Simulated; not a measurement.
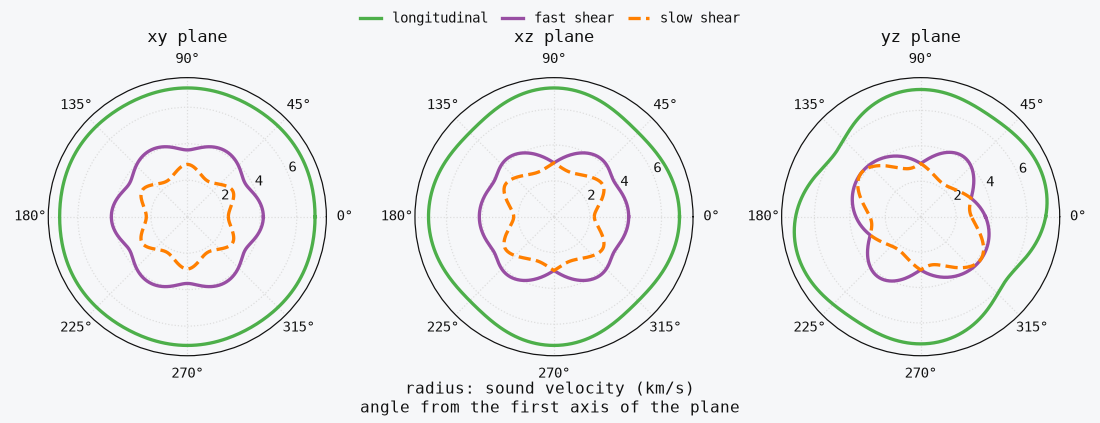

Plotted: sound velocities against the direction of travel in the xy, xz and yz planes, from the elastic constants and the density for MgZnO₂, space group R3m (No. 160) (cell built by us, not taken from a database).

Structure:
```yaml
crystal:
  lattice:
    - [1.63441, 0.94362, 5.29837]
    - [-1.63441, 0.94362, 5.29837]
    - [0.00000, -1.88725, 5.29837]
  atoms:
    - { symbol: Mg, position: [0.49860, 0.49860, 0.49860] }
    - { symbol: Zn, position: [0.00087, 0.00087, 0.00087] }
    - { symbol: O, position: [0.12643, 0.12643, 0.12643] }
    - { symbol: O, position: [0.62410, 0.62410, 0.62410] }
```

How it was computed, with an electronic-structure code: elastic stress-strain coefficients at zero temperature from small strains of the given cell, Voigt order xx yy zz yz xz xy, Cartesian axes of the cell vectors; plane waves with PAW datasets, Γ-centred k mesh. Level: PBE, no spin polarisation.

wave cutoff 420 eV; k mesh 12×12×12; occupations fixed; ions relaxed; strain amplitude 0.002.

How fast does sound travel along the Cartesian axes?

Answer. Along x the longitudinal wave runs at 7.00 km/s and the transverse ones at 4.17 and 2.25 km/s; along y the longitudinal wave runs at 7.06 km/s and the transverse ones at 3.66 and 2.87 km/s; along z the longitudinal wave runs at 7.18 km/s and the transverse ones at 3.00 and 3.00 km/s; along x + y they run at 7.03, 3.96 and 2.51 km/s (density 4.12 g/cm³).

The PBE elastic-constant run behind this (4 atoms in its input) took 37 min of wall time on one thread of Intel Xeon at 2.7 GHz, with a peak memory of 1.1 GiB. Launch command: `dft run input.yaml --threads 1 --pin off --max-ram 2560MiB --backend cpu --events-out ev --progress --plain --runs-dir out`. The host was shared, and the program was a development build.
